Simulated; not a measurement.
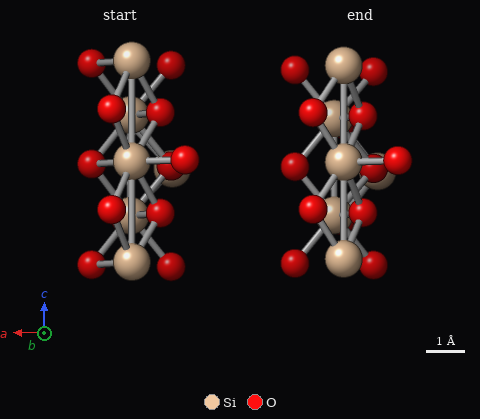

The structure of a wire of composition SiO$_{2}$ before (left) and after (right) a relaxation, at one scale.

Style: ball-and-stick. Shown: the atoms within 4.2 Å of the atom that moves most (axes of the 3 repeat of the cell, with the vacuum cut short), from a free direction.

Case: (6,6) tube.

Theory: DFT PBE, scalar-relativistic, plane waves, PAW. Set-up: plane-wave cutoff 420 eV; k-point mesh 1 × 1 × 17; occupations gaussian; smearing width 0.05 eV; no spin polarisation; cell relaxed at fixed a, b, alpha, beta, gamma; force threshold 0.02 eV/Å; at most 45 steps.

**What changed between the two?**

The energy falls by 10.564 eV per cell of the calculation in 9 accepted moves (11 points after the start). The largest force component goes from 1.7 to 0.0073 eV/Å. At 2 points the geometry stayed and the basis and grid were re-selected for the new cell (energy shift of 45.5 meV per cell of the calculation at most each time). The largest moves relative to the structure's centre, 1.05 Å, are those of O atoms. Largest moves by element: O 1.05 Å, Si 0.99 Å. Along the periodic axis the drawn cell goes c 8.095 → 7.774 Å (−4.0 %). Among the contacts that change: O–Si 1.932 → 2.911 Å, Si–Si 2.675 → 3.071 Å, O–Si 1.841 → 1.675 Å, Si–Si 2.698 → 2.591 Å. Near contacts open: O–Si (1.93 → 2.91 Å). Bond angles that change, for instance: Si–O–Si 102.5° → 117.7°, Si–O–Si 99.2° → 89.0°, Si–O–Si 94.3° → 101.4°. The run took 3.1 min on 8 threads of Intel(R) Xeon(R) 6975P-C (Granite Rapids) (shared host), peak memory 5.7 GiB.
